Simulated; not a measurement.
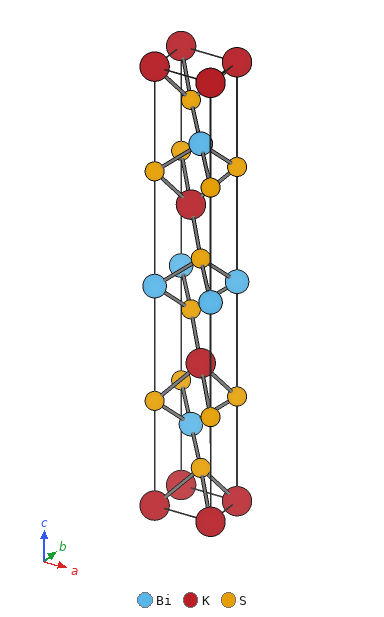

A ball-and-stick rendering, viewed slightly off an axis. Lines trace the edges of the conventional unit cell. Cell: a = 4.14 Å, b = 4.14 Å, c = 22.36 Å, α = 90.00°, β = 90.00°, γ = 120.00°.

Origin: a generated cell, made by putting these elements into a known structure type (the compound may or may not exist in this form); unrelaxed. The program was used for an electronic-structure calculation on it.

Question: What is this?

Answer: The structure is one of KBiS₂. It belongs to space group R-3m (No. 166) and has a rhombohedral (trigonal R) lattice. This arrangement goes by the name α-NaFeO₂ type. It has 12 atoms to the cell (3 K, 3 Bi, 6 S). The coordination shell of Bi holds six S in an octahedral arrangement at about 2.9 Å. K is linked to six S in a distorted octahedral arrangement at about 3.2 Å. S bonds to three Bi and three K in a distorted octahedral arrangement (about 2.9 Å to Bi, 3.2 Å to K). With all bonds counted the structure is a three-dimensional framework. Leaving out the bonds to K, what remains is BiS2 layers parallel to (001).

Electronic-structure method: unnamed code, DFT, PAW plane waves, PBE. Parameters: wavefunction cutoff 420 eV, k-points about 0.25 Å⁻¹ apart, Fermi-Dirac smearing of 0.018 eV, no spin polarisation.

Question: How large a gap does the method give, if there is one?

Answer: A semiconductor at this level, with a gap of 1.52 eV on the k-mesh.

Question: Predict the Bader charges.

Answer: K +0.79 e; Bi +1.30 e; S -1.04 e.

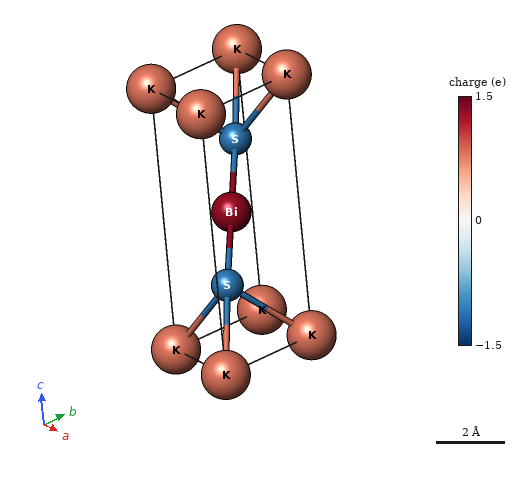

The atoms coloured by those charges. The run's cell of 4 atoms is drawn, so axes and origin can differ from the first picture.

Question: Are forces and stress small enough to call this relaxed?

Answer: No. The largest force is 0.18 eV/Å, on S. The pressure is -0.1 GPa, close to zero. The stress isn't hydrostatic: its largest component is 0.3 GPa in size.

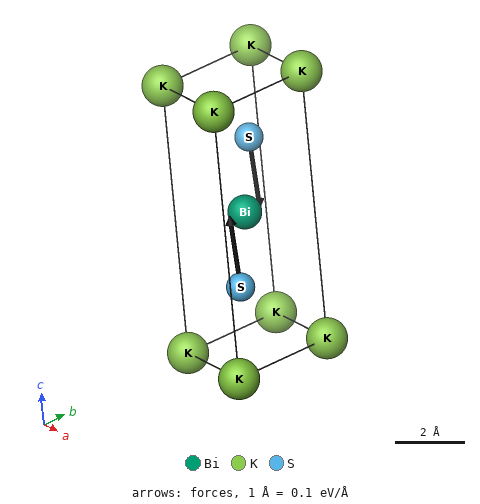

The forces as arrows. The run's cell of 4 atoms is drawn, so axes and origin can differ from the first picture.

Time and hardware: the run behind this (4 atoms in its input) needed 30 s of wall time on one thread (processor not recorded). The program was a development build.
